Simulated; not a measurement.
System: BN.

How it was computed, with an electronic-structure code: a formula put on the sites of a structure type, uncorrected energy per atom over the elements' standard states (H N O F Cl as gases), plane-wave PAW DFT, cell and atoms relaxed at 0 K and 0 GPa, spin start parallel or as listed, metals to 4 meV/atom. Level: r2SCAN, no spin polarisation.

```tsv
setting	value
wave cutoff	500 eV
```

The names give the starting types; a cell can relax into another structure.

Predict the formation energy of each starting structure type. The cases: CuPt (L1_1); NaTl (B32); litharge type; AuCd (B19).

The lowest is AuCd (B19), at −0.498 eV/atom; the next, litharge type, is 1.167 eV/atom higher.

```tsv
starting structure type	formation energy (eV/atom)	volume per atom (Å³)	final space group number
CuPt (L1_1)	2.710	9.34	166
NaTl (B32)	3.188	7.02	227
litharge type	0.669	9.54	123
AuCd (B19)	-0.498	19.32	65
```

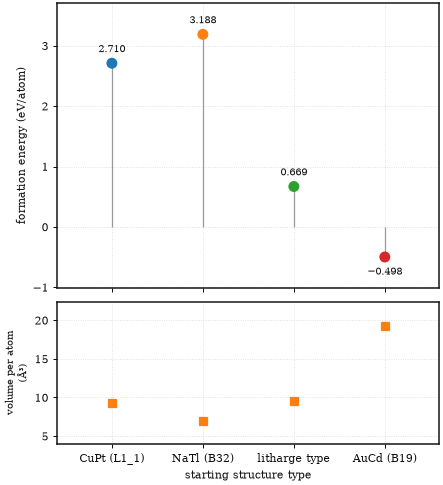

Keep in mind: no spin polarisation, a magnetic state may lie lower; weakly bound, no dispersion correction.

Timing: 4 timed runs behind this (r2SCAN cell relaxation; inputs of 2 to 4 atoms) took 19 s to 8.1 min of wall time each, on one thread of Arm Neoverse V2. The hosts were shared with other jobs. The program was a development build.
